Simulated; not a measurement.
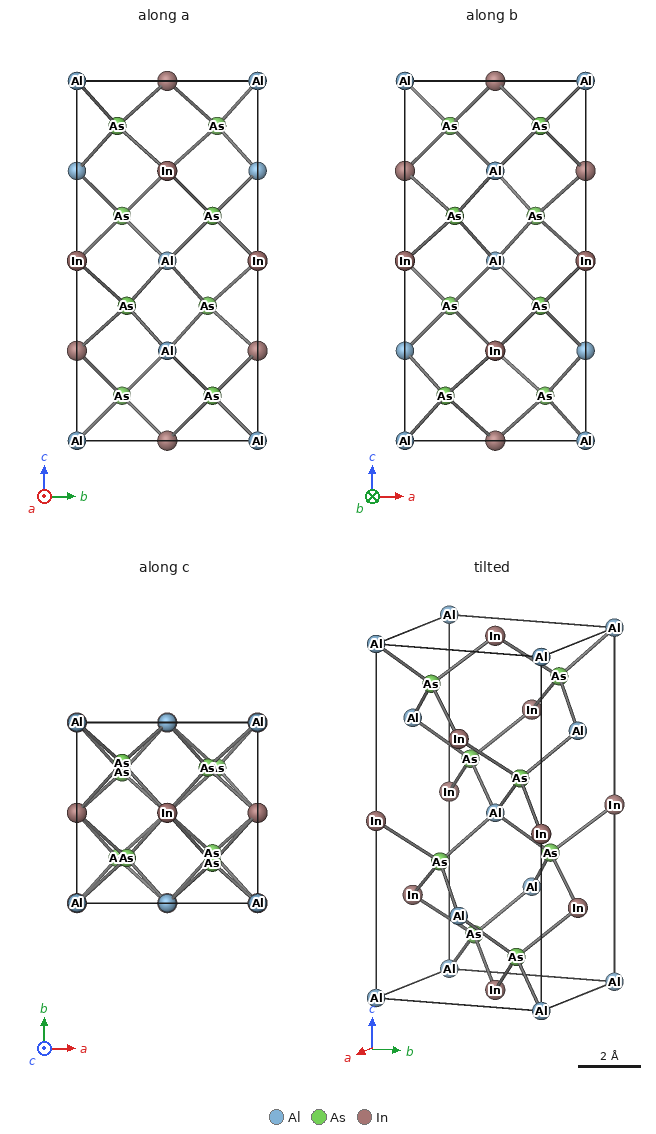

Crystal structure, ball-and-stick style, seen along the a axis, along the b axis, along the c axis and slightly off an axis. One conventional unit cell is framed, with atoms on its boundary repeated.

Lattice parameters: a = 5.8909 Å, b = 5.8909 Å, c = 11.7306 Å, α = 90.000°, β = 90.000°, γ = 90.000°.

Convert the drawing into a CIF with its space group and independent sites, with free fractional coordinates to two decimals.

Answer.
```cif
data_structure
_symmetry_space_group_name_H-M 'I -4 2 d'
_symmetry_Int_Tables_number 122
_cell_length_a 5.8909
_cell_length_b 5.8909
_cell_length_c 11.7306
_cell_angle_alpha 90.000
_cell_angle_beta 90.000
_cell_angle_gamma 90.000
_cell_volume 407.08
loop_
_atom_site_label
_atom_site_type_symbol
_atom_site_symmetry_multiplicity
_atom_site_Wyckoff_symbol
_atom_site_fract_x
_atom_site_fract_y
_atom_site_fract_z
_atom_site_occupancy
Al1 Al 4 a 0.00 0.00 0.00 1
As1 As 8 d 0.22 0.25 0.1250 1
In1 In 4 b 0.50 0.50 0.00 1
```

The structure was taken from a structure type filled with these elements by a generator (whether the compound takes this form wasn't checked). Earlier steps of the study may have refined or changed the cell and positions. The program was used for an electronic-structure calculation on it.
